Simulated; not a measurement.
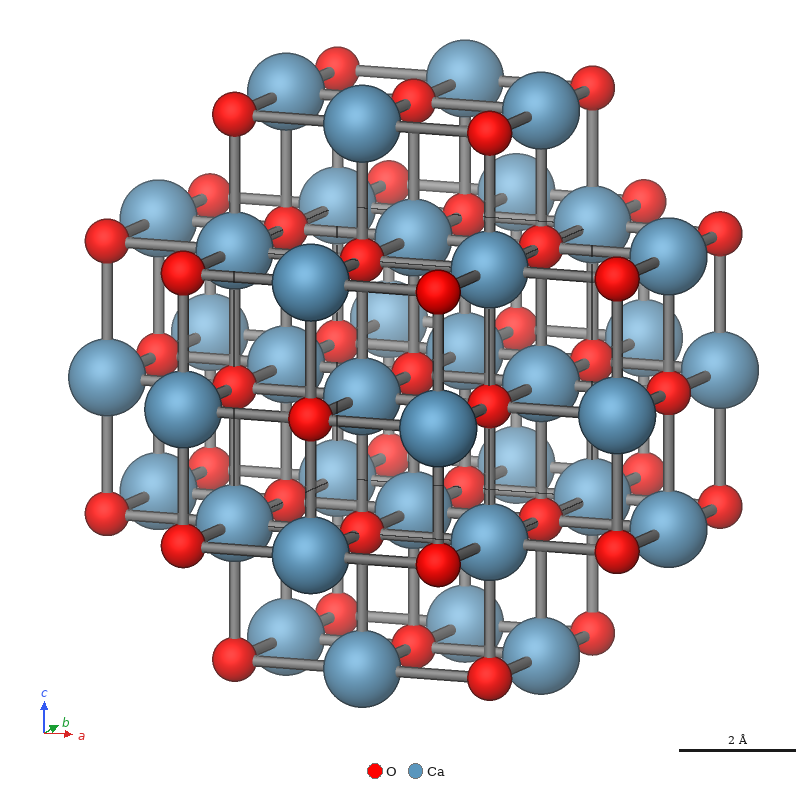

We look at a ball-and-stick model of the crystal slightly off an axis. The outline marks the drawn cell (a repeat of the simulation cell). The bonded neighbours beyond the faces are included.

CaO, a = 4.795 Å, b = 4.795 Å, c = 4.795 Å, α = 90.00°, β = 90.00°, γ = 91.15°. Strictly the space group is Immm (No. 71, within 0.01 Å). It is a distorted form of a face-centred cubic structure, space group Fm-3m (No. 225) within 0.25 Å: rock salt (NaCl type). It derives from a structure type filled with these elements by a generator (whether the compound takes this form wasn't checked). The cell was then strained or its atoms displaced on purpose. The program was used for an electronic-structure calculation on it.

This one geometry was computed with an electronic-structure code (DFT, plane waves, PAW) at three levels of theory: HSE06, PBE and r2SCAN. It was relaxed with r2SCAN and then strained.

Which level gives the highest pressure at this volume, and what does that say about its equilibrium volume?

Answer. Highest: PBE (2.5 GPa), which points to the largest equilibrium volume. Lowest, with the smallest volume: HSE06 (0.2 GPa) and r2SCAN (0.0 GPa). Levels within 0.5 GPa of each other can't be told apart.

How does the band gap change with the level of theory?

Answer. PBE: a gap of 3.62 eV, indirect; r2SCAN: a gap of 4.16 eV, indirect; HSE06: a gap of 5.27 eV, indirect.

Collect the results in a table.

Answer.
| level | cutoff (eV) | k-mesh of the run's cell | gap (eV) | pressure (GPa) |
| --- | --- | --- | --- | --- |
| HSE06 | 420 | 6×6×6 | 5.27 | 0.2 |
| PBE | 420 | 10×10×10 | 3.62 | 2.5 |
| r2SCAN | 500 | 10×10×10 | 4.16 | 0.0 |

Gaps are taken on the k-mesh, the band path or extra points of each run.

Wall times with 2 atoms in the input: PBE single point, 2.2 s; r2SCAN single point, 5 s; HSE06 single point, 26 s. They ran on 2 threads (processor not recorded). Launch command: `dft run input.yaml --threads 2 --pin off --max-ram 2211MiB --backend cpu --events-out ev --progress --plain --runs-dir out`. The times give a sense of scale, and aren't a controlled comparison. The program was a development build.
